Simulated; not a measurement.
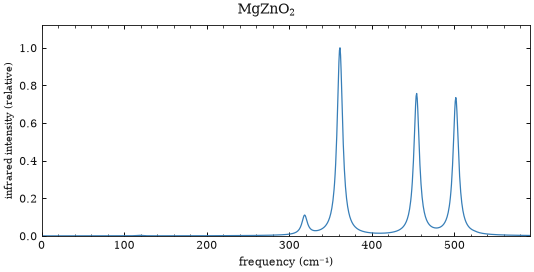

The picture above shows the infrared spectrum of the zone-centre phonons for MgZnO₂, space group R3m (No. 160) (cell built by us, not taken from a database). Lines are broadened by Lorentzians of 8 cm⁻¹ full width; the spectrum is scaled to its strongest line. These are zero-field (TO) frequencies; inactive modes don't show.

Structure:
```xyz
4
Lattice="1.6344 0.9436 5.2984 -1.6344 0.9436 5.2984 0.0000 -1.8872 5.2984" Properties=species:S:1:pos:R:3 pbc="T T T"
Mg    0.0000    0.0000    7.9253
Zn    0.0000    0.0000    0.0139
O     0.0000    0.0000    2.0096
O     0.0000    0.0000    9.9201
```

How it was computed, with an electronic-structure code: infrared-active and silent optical phonons at the zone centre of an insulator with atoms at rest in the given cell, intensity summed over the level, zero macroscopic field, imaginary frequencies are negative; PAW. Level: PBE, no spin polarisation.

- wave cutoff: 420 eV
- k mesh: 12×12×12
- occupations: fixed
- pressure: 0 GPa

Which are the strongest infrared lines?

Answer. The strongest infrared line is at 361.3 cm⁻¹, followed by 454.2 (75 % of it), 501.7 (73 % of it) and 318.6 (10 % of it).

The computed values:

```csv
frequency (cm⁻¹),degeneracy,infrared ((D/Å)²/amu)
118.4,2,0.05
318.6,1,1.89
361.3,2,18.6
454.2,1,14
501.7,2,13.6
524.5,1,0.035
```

Cost: the PBE phonon run behind this needed 19 min of wall time on one thread of Intel Xeon at 2.7 GHz, with a peak memory of 1.9 GiB. The command was `dft run input.yaml --threads 1 --pin off --max-ram 2560MiB --backend cpu --events-out ev --progress --plain --runs-dir out`. The host was shared, so the time is rough. The program was a development build.
